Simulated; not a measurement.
Run report: Al, band-structure calculation

- system: Al (P6/mmm, 2 atoms in the cell)
- method: DFT PBE, scalar-relativistic, plane waves, PAW, no spin polarisation

The structure was made by a generator, so it may or may not be a known phase. Figures and captions count atoms from 1; the log counts them from 0 in places.

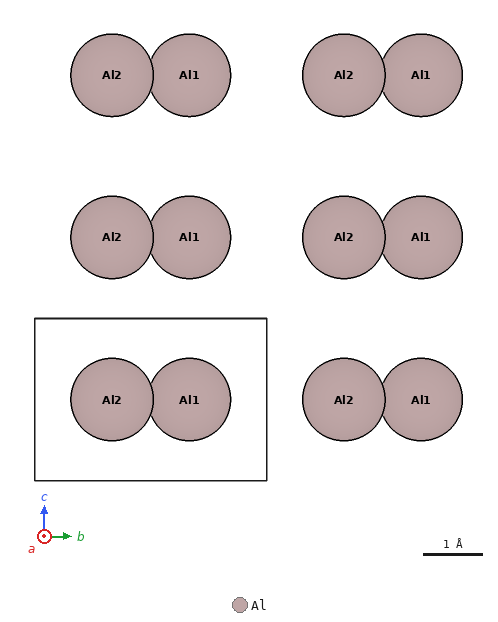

Fig. 1: The structure (spheres-only view of the cell of the calculation, repeated 1 × 2 × 3, along the a axis; atoms are numbered from 1 in the order of the input).

### Input
```yaml
crystal:
  lattice:
    - [4.5467311772, 0.0, 0.0]
    - [-2.2733655886, 3.9375847036, 0.0]
    - [0.0, 0.0, 2.7539328018]
  atoms:
    - { symbol: Al, position: [0.3333333333, 0.6666666667, 0.5] }
    - { symbol: Al, position: [0.6666666667, 0.3333333333, 0.5] }
basis:
  ecutwfc: 420
kpoints:
  mp_grid: { grid: [15, 15, 20] }
  band_path:
    path:
      - [[0.0, 0.0, 0.0], [0.5, 0.0, 0.0], [0.33333333, 0.33333333, 0.0], [0.0, 0.0, 0.0], [0.0, 0.0, 0.5], [0.5, 0.0, 0.5], [0.33333333, 0.33333333, 0.5], [0.0, 0.0, 0.5]]
      - [[0.5, 0.0, 0.5], [0.5, 0.0, 0.0]]
      - [[0.33333333, 0.33333333, 0.5], [0.33333333, 0.33333333, 0.0]]
    npoints: 14
hamiltonian:
  xc: pbe
scf:
  occupations: { method: gaussian, width: 0.1 }
  n_extra_bands: 6
output:
  forces: true
  stress: true
  eigenvalues: true
  populations: true
  dos: { projected: true, de: 0.02, nscf_kmesh: { grid: [18, 18, 24] } }
  bader: true
  write_density: true
  write_potential: true
  elf: true
  volumetric_format: npy
```

Run as:
```bash
dft run input.yaml --threads 1 --pin off --max-ram 2048MiB --backend cpu --events-out ev --progress --plain --runs-dir out
```

### Output
```
scf.n_extra_bands = 6 over 3 filled bands (N_el = 6.0): the run solves 9 bands
Engine: dft, x86_64-unknown-linux-gnu
Pseudopotentials: kind: paw
Pseudopotential: Al, paw, valence charge 3, recommended cutoff 420 eV (normal), Al.paw
Functional definition: PBE
  parameter kappa = 0.804
  parameter beta = 0.06672455060314922
  exchange = pbe_x(kappa = kappa, mu = beta*pi^2/3)
  correlation = pbe_c(beta = beta)
Crystal: 2 atoms, lattice volume = 49.304 Å³
Basis set: ecut = 420 eV, 951 PW (Γ), exchange–correlation on 64×64×40 points (8 copies of the dense FFT grid, shifted against one another)
Bands: 9, of which v1, the nominal top of the filled ones, is band 3 counted from 1 (2 counted from 0)
Symmetry: 24 space group operations
Space group: P6/mmm (ITA 191), of the structure as read, at distance tolerance 3.7e-5 Å
k-points: 297 of 4500
Non-local potential: Al, projectors of the file, l = 0: 2, l = 1: 2, l = 2: 1
PAW form: soft (Blöchl's): semilocal exchange-correlation on the pseudo side does not see the compensation charge
PAW one-centre angular grid: Al, 110 points (default); XC on 64 Gauss nodes
Initial density: superposition of atomic densities (neutral atoms: chi_scale 0, normalization atom), corrected by the library's trained network
Initial wavefunctions: pseudopotential atomic-orbital guess
Functional: x = pbe(κ = 0.804, μ = 0.2195149727645171), c = pbe(β = 0.06672455060314922)
SCF iter   1: F=—  HF=-1074.011479 eV  |F-HF|=—  |Δ(HF+E_count)|=         —  Δρ=2.15e-3  dr2=3.06e-3  ethr=1.77e-3  ⟨swp⟩=5.5  Hψ=21056  notcnv=0  defer=1
preconditioner: auto → none  [metal: Δε(μ)=0.024 eV  Ē_g=8.875 eV  σ=0.100 eV  W_gap=0.14  n_scr=6 (ndim 8)  ℏωp=13.0 eV  f_vac=0.000  D(μ)=0.78/eV (n_scr^D=6)  sad-step TF]
SCF iter   2: F=—  HF=-1074.011254 eV  |F-HF|=—  |Δ(HF+E_count)|=   2.24e-4  Δρ=1.26e-3  dr2=1.08e-3  ethr=5.10e-5  ⟨swp⟩=1.1  Hψ=5095  notcnv=0  defer=1
SCF iter   3: F=—  HF=-1074.011164 eV  |F-HF|=—  |Δ(HF+E_count)|=   9.00e-5  Δρ=5.58e-5  dr2=2.83e-6  ethr=1.79e-5  ⟨swp⟩=2.0  Hψ=2976  notcnv=0  defer=1
SCF iter   4: F=—  HF=-1074.011218 eV  |F-HF|=—  |Δ(HF+E_count)|=   5.39e-5  Δρ=1.35e-5  dr2=9.96e-8  ethr=4.72e-8  ⟨swp⟩=2.4  Hψ=3120  notcnv=0  defer=1
iter 5 did not close the SCF: its close was put off for the readings that it lacked (scf_convergence_deferred on its scf_iter line)
SCF iter   5: F=-1074.011218 eV  HF=-1074.011218 eV  |F-HF|=5.85e-9  |Δ(HF+E_count)|=   3.23e-7  Δρ=2.29e-6  dr2=2.92e-9  ethr=1.66e-9  ⟨swp⟩=2.1  Hψ=3132  notcnv=0  defer=1
SCF iter   6: F=-1074.011218 eV  HF=-1074.011218 eV  |F-HF|=5.16e-11  |Δ(HF+E_count)|=   7.27e-9  Δρ=2.75e-7  dr2=3.59e-11  ethr=4.87e-11  ⟨swp⟩=8.4  Hψ=15769  notcnv=0
SCF 1 converged in 6 iterations: F = -1074.011218 eV  dr2 = 3.59e-11
  greatest PAW one-centre occupation: 0.482 electrons in one spin orbital (limit 2), on the Al atom at site 1 (counted from 0), in its partial waves of l = 0
NSCF: frozen V_eff on 129 k-points
NSCF: frozen V_eff on 481 k-points
SCF converged after 6 iterations
Free energy (F): -1074.011218 eV
Harris-Foulkes:  -1074.011218 eV  (|F-HF|=5.16e-11)
Internal energy: -1074.007283 eV  (E = F + TS)
E sigma→0 (E₀):  -1074.009251 eV
Entropy (-TS):   -0.003935 eV (-1.968 meV/atom)
Fermi energy:    3.923205 eV
--- Per-component energies (eV) ---
  E_band       = 1.767694
  E_kinetic    = 40.989256
  E_local      = -11.377888  (includes V_loc(G=0)·N_el)
  E_nonlocal   = 21.969074
  E_hartree    = 5.956861
  E_xc         = -76.755253
  E_vxc        = -54.236712  (∫ρ·V_xc dr)
  E_paw        = -934.834517  (= ΣΔE_a)
  E_vpaw       = -7.489743  (= ΣTr[D̂ρ^β])
  E_aug_tail   = -0.000004  (compensation charges beyond the density's cutoff)
  E_ewald      = -119.954812
  E_smearing   = -0.003935  (= −TS)
  E_closure    = 0.000000  (closes the sum)
  Σ components = -1074.011218   (vs F -1074.011218, Δ=0.00e0)
--- Forces (eV/Å), atoms counted from 1 ---
  atom   1  Al     0.00000000    -0.00000000     0.00000000
  atom   2  Al     0.00000000     0.00000000     0.00000000
  max |Σ_I F_I| component: 2.78e-17 eV/Å
--- Stress (GPa, compression-positive) ---
       -0.010319      -0.000000       0.000000
       -0.000000      -0.010319       0.000000
        0.000000       0.000000      -0.003586
  P = ⅓ Tr σ = -0.0081 GPa (-0.081 kbar)
--- Band table (eV; the first three rows and the last of 297) ---
  k-point 0: bands = ["-4.8664", "3.0544", "3.0544", "3.3575", "6.1274", "6.1274", "9.3838", "13.1971", "13.7641"]
  k-point 1: bands = ["-4.8181", "3.0972", "3.0972", "3.4036", "6.1723", "6.1723", "9.3565", "11.9642", "15.1125"]
  k-point 2: bands = ["-4.6734", "3.2254", "3.2254", "3.5414", "6.3067", "6.3067", "9.0965", "10.8408", "16.7568"]
  k-point 296: bands = ["1.8275", "1.8275", "2.4720", "2.4720", "4.1366", "6.6208", "11.5728", "12.4446", "12.4446"]
--- Löwdin populations: 2 sites ---
  site symbol       q [e]
     0     Al      2.9693
     1     Al      2.9693
  spilling = 0.010219 (of n_electrons = 6.000000)
--- Bader charges: 2 sites ---
  site symbol  charge [e]  shift [e]
     0     Al      0.0000     0.0000
     1     Al      0.0000     0.0000
  estimated error of the sums over rays = 2.2e-6 e
```

### File bader_charges.tsv
```
# site	symbol	x_ang	y_ang	z_ang	partial_charge_e	electrons	volume_ang3	relative_density_drop	shared_charge_e	partial_wave_shift_e
# quadrature_error_electrons = 2.2e-6
0	Al	0.0000	2.6251	1.3770	0.00000	13.00000	24.65	-	0.00000	0.00000
1	Al	2.2734	1.3125	1.3770	0.00000	13.00000	24.65	-	0.00000	0.00000
```

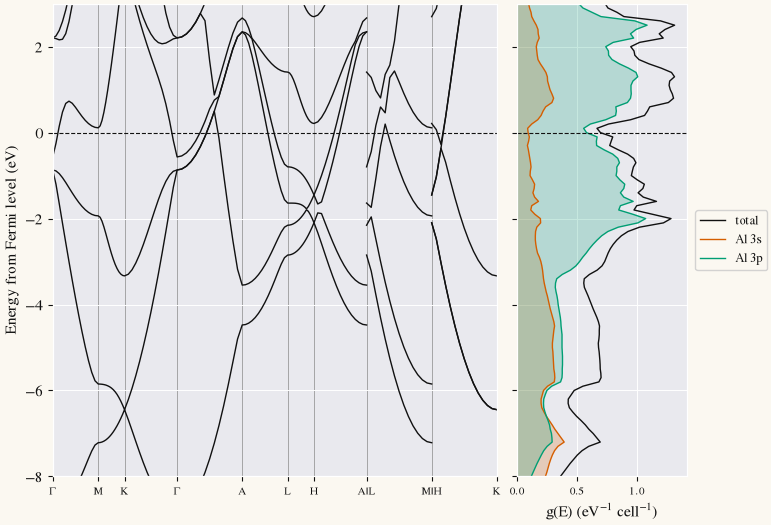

Fig. 2: Band structure along Γ–M–K–Γ–A–L–H–A|L–M|H–K and density of states (projected on Löwdin-orthogonalised atomic shells), with energies from the Fermi level. Bands cross the Fermi level: a metal at this level of theory.

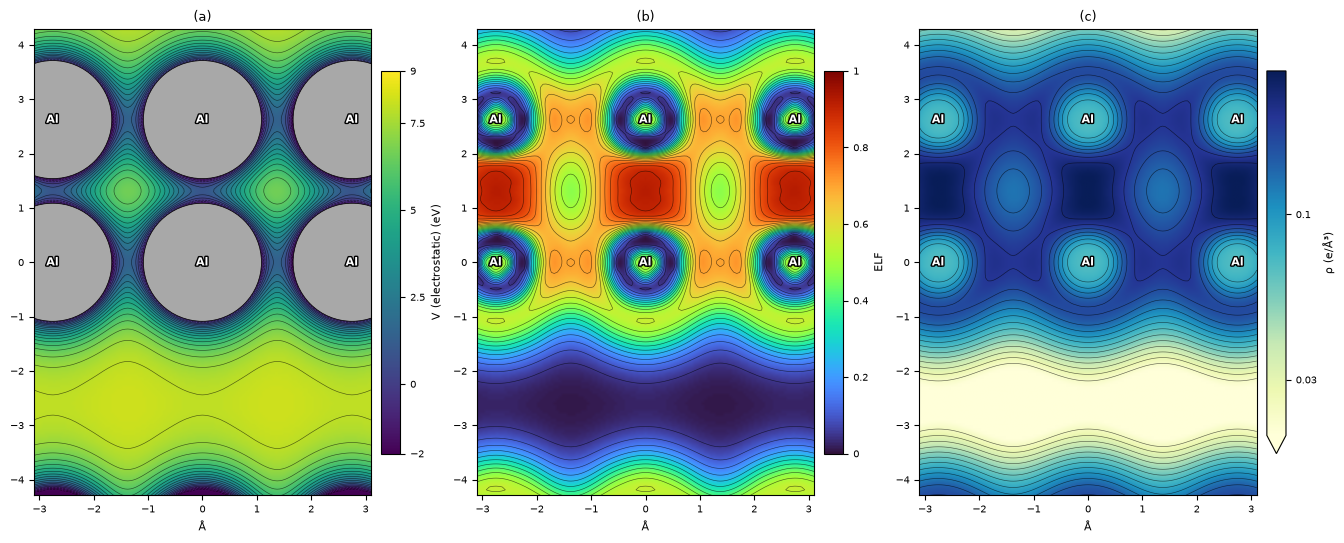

Fig. 3: (a) electrostatic potential (local pseudopotential plus Hartree) felt by an electron; (b) ELF; (c) valence pseudo-density on the (110) plane of the conventional cell. Grey discs, where drawn, cover atomic cores. The section cuts through Al sites. Al–Al (2.63 Å): ρ is about 0.28 e/Å³ halfway; the ELF peaks at about 0.90 between the atoms, which marks localised, shared-pair bonding. Away from the nuclei the density in this plane falls to 0.01 e/Å³ at its lowest. Outside the cores the potential energy rises away from the atoms and is highest about 3.0 Å from the nearest atoms; outside the discs it spans about 10 eV, and its zero is arbitrary. In a PAW calculation such maps are meaningful between the atoms, not at the nuclei.

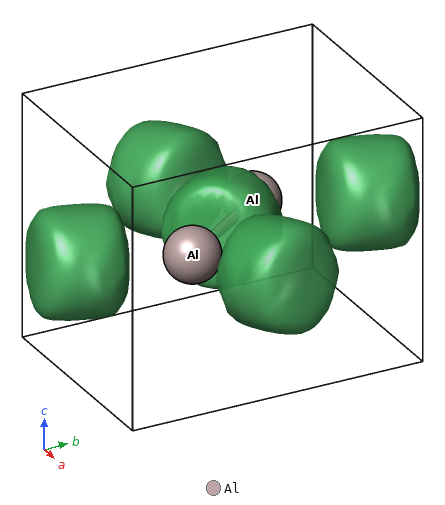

Fig. 4: Isosurface of the ELF at 0.8 (green), seen slightly off an axis. Core shells and regions of very low density are left out. Sticks mark near contacts. The outline is the cell set on symmetry axes. Values along some short contacts: Al–Al (2.75 Å): the ELF peaks at about 0.70 between the atoms (a shared electron pair).

### Results in brief

| quantity | value |
| --- | --- |
| outcome | converged |
| space group (tolerance 0.01 Å) | P6/mmm (191) |
| electrons treated | 6 |
| free energy | −1074.0112 eV |
| Fermi energy | 3.923 eV |
| gap on the k-point mesh | none (metallic) |
| pressure | −0.01 GPa |
| largest force (length of the vector) | under 0.001 eV/Å |
| hardware | 1 thread of Intel Xeon (Sapphire Rapids), 64 GiB of memory available, shared host |
| wall time | 19 s |
| peak memory | 0.53 GiB |
